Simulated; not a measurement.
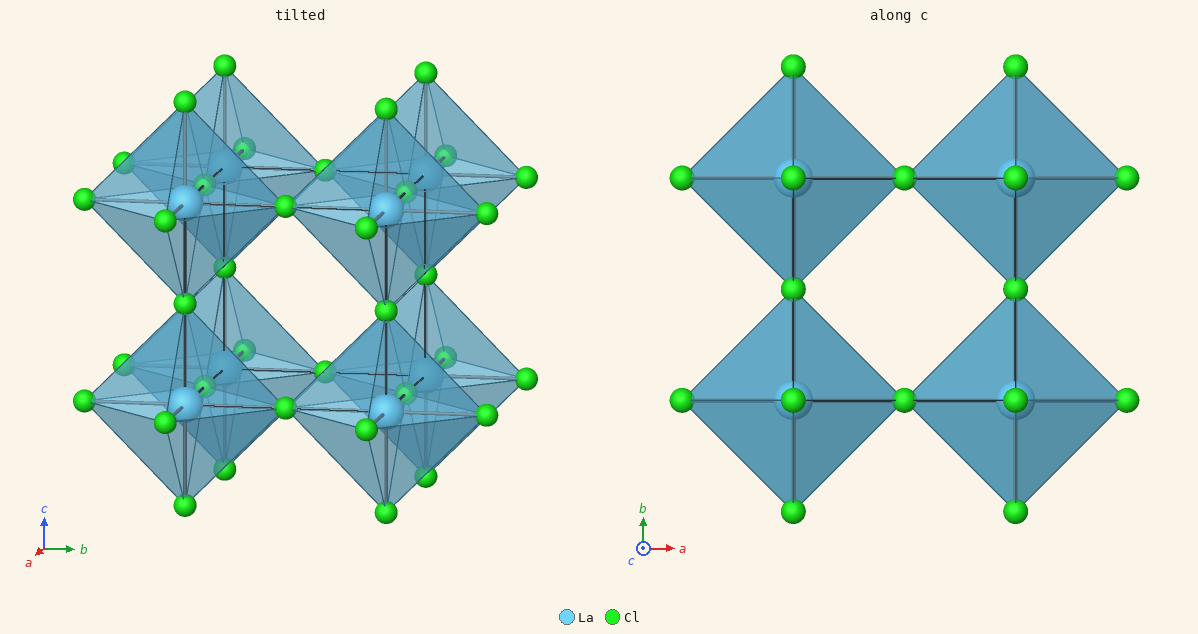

Polyhedral drawing of the structure, looking slightly off an axis and along the c axis. One conventional unit cell is framed, with atoms on its boundary repeated. A few atoms beyond the faces are included.

LaCl₃, ReO₃ type, space group Pm-3m (No. 221), a = 5.591 Å, b = 5.591 Å, c = 5.591 Å, α = 90.00°, β = 90.00°, γ = 90.00°. Its origin is a structure type filled with these elements by a generator (whether the compound takes this form wasn't checked). Earlier steps of the study, as a rule a relaxation of our own, may have changed the cell and positions, so they can lie some per cent off the listed ones. A calculation with the program used it as input.

This one geometry was computed with an electronic-structure code (DFT, plane waves, PAW) at six levels of theory: HSE06, LDA, PBE, r2SCAN, PBE with spin-orbit coupling and PBEsol.

Which level gives the highest pressure at this volume, and what does that say about its equilibrium volume?

Highest: HSE06 (-0.2 GPa), PBE (0.0 GPa), r2SCAN (-0.1 GPa) and PBE with spin-orbit coupling (0.0 GPa), which points to the largest equilibrium volume. Lowest, with the smallest volume: LDA (-2.1 GPa). Levels within 0.5 GPa of each other can't be told apart.

How does the band gap change with the level of theory?

PBE with spin-orbit coupling: a gap of 4.00 eV on the k-mesh; LDA: a gap of 4.02 eV on the k-mesh; PBEsol: a gap of 4.12 eV on the k-mesh; PBE: a gap of 4.13 eV on the k-mesh; r2SCAN: a gap of 4.78 eV on the k-mesh; HSE06: a gap of 5.67 eV on the k-mesh.

Collect the results in a table.

| level | cutoff (eV) | k-mesh of the run's cell | gap (eV) | pressure (GPa) |
| --- | --- | --- | --- | --- |
| HSE06 | 420 | 4×4×4 | 5.67 | -0.2 |
| LDA | 420 | 6×6×6 | 4.02 | -2.1 |
| PBE | 420 | 6×6×6 | 4.13 | 0.0 |
| r2SCAN | 500 | 6×6×6 | 4.78 | -0.1 |
| PBE with spin-orbit coupling | 420 | 6×6×6 | 4.00 | 0.0 |
| PBEsol | 420 | 6×6×6 | 4.12 | -1.1 |

Gaps are taken on the k-mesh, the band path or extra points of each run.

Wall-clock times with 4 atoms in the input: LDA single point, 2.6 s; PBEsol single point, 2.6 s; r2SCAN single point, 8.5 s; PBE single point with spin-orbit coupling, 22 s; PBE elastic-constant run, 24 s; HSE06 single point, 44 s. They ran on 2 threads of Arm Neoverse V2. Launch command: `dft run input.yaml --threads 2 --pin off --max-ram 2662MiB --backend cpu --events-out ev --progress --plain --runs-dir out`. The times give a sense of scale, and aren't a controlled comparison. The hosts were shared, and the program was a development build.
